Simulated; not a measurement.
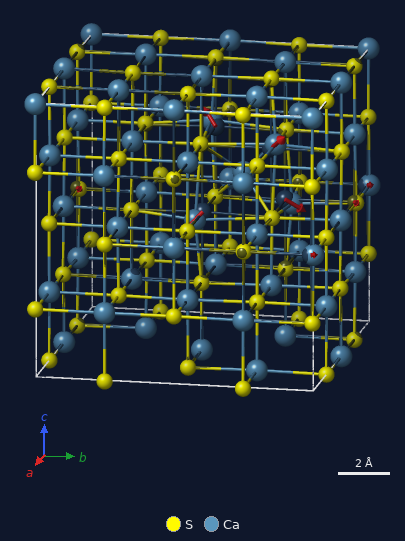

A relaxation of a defect cell of composition S₃₂Ca₃₃. The starting structure is drawn faded, the final one solid; red arrows show the displacements, 3 times their true length.

A ball-and-stick model of the cell of the calculation (origin shifted), seen slightly off an axis.

The calculation used DFT, PBEsol, PAW, plane waves. Set-up: plane-wave cutoff 420 eV; k-point mesh 1 × 1 × 1; mesh shifted by (0.25, 0.25, 0.25); collinear spin; atoms relaxed in a fixed cell; force threshold 0.03 eV/Å; at most 80 steps.

Question: What did the optimiser do to the structure, and how much energy did it gain?

Answer: A Ca atom moves most: 0.45 Å along [1 −1 −1]. Largest moves by element: Ca 0.45 Å, S 0.11 Å. The lattice vectors keep their values. Among the contacts that change: Ca–Ca 2.358 → 2.837 Å, Ca–Ca 2.439 → 2.839 Å, Ca–Ca 2.492 → 2.840 Å, Ca–S 2.757 → 3.100 Å. Bond angles that change, for instance: S–Ca–S 178.5° → 168.3°, S–Ca–S 88.8° → 98.9°, S–Ca–S 177.8° → 168.3°. After 4 geometry steps the energy has fallen by 2.214 eV per cell of the calculation. Largest force component: 2.1 eV/Å at the start, 0.015 eV/Å at the end. The run took 4.9 s on 1 × NVIDIA GB200 with 8 threads of Arm Neoverse-V2, peak memory 2 GiB.
